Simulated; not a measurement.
LaSb2Au (cell with a defect)

The calculation's input:

```
crystal:
  lattice:
    - [0.0, -8.9638944801, 0.0]
    - [8.9638944801, 0.0, 0.0]
    - [0.0, 0.0, 10.5941513677]
  atoms:
    - { symbol: Sb, position: [0.0004016931, 0.2473856304, 0.2481548585] }
    - { symbol: La, position: [0.5, 0.25, 0.2475790471] }
    - { symbol: La, position: [0.0, 0.75, 0.2475790471] }
    - { symbol: La, position: [0.5, 0.75, 0.2475790471] }
    - { symbol: La, position: [0.25, 0.5, 0.7524209529] }
    - { symbol: La, position: [0.75, 0.5, 0.7524209529] }
    - { symbol: La, position: [0.25, 0.0, 0.7524209529] }
    - { symbol: La, position: [0.75, 0.0, 0.7524209529] }
    - { symbol: Au, position: [0.0008644704, 0.0065470922, 0.500035146] }
    - { symbol: Au, position: [0.5, 0.0, 0.5] }
    - { symbol: Au, position: [0.0013771696, 0.5010208545, 0.498825275] }
    - { symbol: Au, position: [0.5, 0.5, 0.5] }
    - { symbol: Au, position: [0.2539673116, 0.2463432658, 0.4958197975] }
    - { symbol: Au, position: [0.750204502, 0.2459101599, 0.4993099241] }
    - { symbol: Au, position: [0.25, 0.75, 0.5] }
    - { symbol: Au, position: [0.75, 0.75, 0.5] }
    - { symbol: Sb, position: [0.5, 0.5, 0.0] }
    - { symbol: Sb, position: [0.9989690561, 0.4949823191, -0.0012033604] }
    - { symbol: Sb, position: [0.5, 0.0, 0.0] }
    - { symbol: Sb, position: [1.004699124, -0.0066450457, -0.0027649241] }
    - { symbol: Sb, position: [0.2497864667, 0.249186551, 0.0011735979] }
    - { symbol: Sb, position: [0.7490922933, 0.2495163472, 0.0024982822] }
    - { symbol: Sb, position: [0.25, 0.75, 0.0] }
    - { symbol: Sb, position: [0.75, 0.75, 0.0] }
    - { symbol: Sb, position: [0.0, 0.25, 0.6716432568] }
    - { symbol: Sb, position: [0.5, 0.25, 0.6716432568] }
    - { symbol: Sb, position: [0.0, 0.75, 0.6716432568] }
    - { symbol: Sb, position: [0.5, 0.75, 0.6716432568] }
    - { symbol: La, position: [0.2494472056, -0.0036970155, 0.3295255933] }
    - { symbol: Sb, position: [0.7516801694, 0.0020547017, 0.3288366156] }
    - { symbol: Sb, position: [0.2514632496, 0.5074472487, 0.3272588278] }
    - { symbol: Sb, position: [0.7500514356, 0.5007436606, 0.3298267136] }
basis:
  ecutwfc: 420
  xc_grid: 2
kpoints:
  mp_grid: { grid: [3, 3, 2], shift: [0.0, 0.0, 0.5] }
hamiltonian:
  xc: pbe
scf:
  occupations: { method: gaussian, width: 0.05 }
output:
  forces: true
  stress: false
  eigenvalues: true
  write_density: true
  write_potential: true
  elf: true
  volumetric_format: npy
relax:
  adjacent_minimum: "off"
  f_tol: 0.03
  max_steps: 40
```

Command:

```sh
dft run input.yaml --threads 8 --pin off --max-ram 14336MiB --backend cpu --events-out ev --progress --plain --runs-dir out
```

The fields are those of the run's last geometry, not of the input's.

Built by placing these elements on a known structure type.

Method: DFT PBE, scalar-relativistic, plane waves, PAW.

Question: What can the converged valence pseudo-density and electron localisation function tell about the bonding?

Answer: Sb–Au (2.88 Å): ρ at the midpoint is about 0.31 e/Å³; the ELF is about 0.35 at the midpoint (no shared electron pair shows on this line).

Question: Metal or insulator at this level of theory?

Answer: It has no gap at the Fermi level in this calculation.

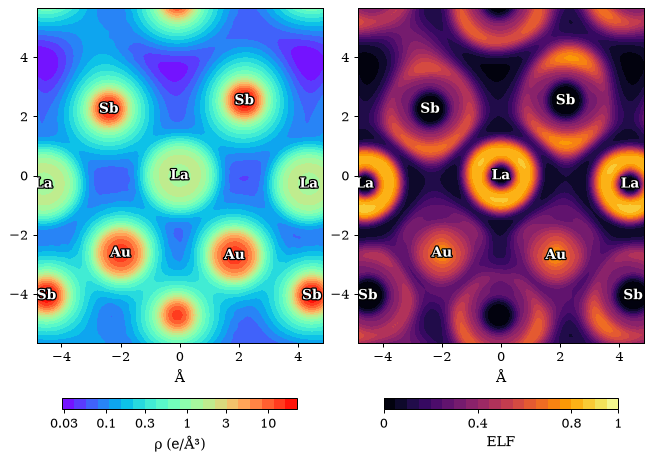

Computed valence pseudo-density and electron localisation function on the (010) plane of the calculation cell, in this order. Atoms just off the plane (Sb, 0.3 Å away) can leave unmarked features too.

Core electrons are frozen (PAW), and the valence fields are smoothed inside the atomic spheres.

The PBE relaxation behind this (32 atoms in its input) took 16 min on 8 threads of Arm Neoverse V2, with a peak memory of 8.2 GiB. The host was shared, so the time is rough. The program was a development build.
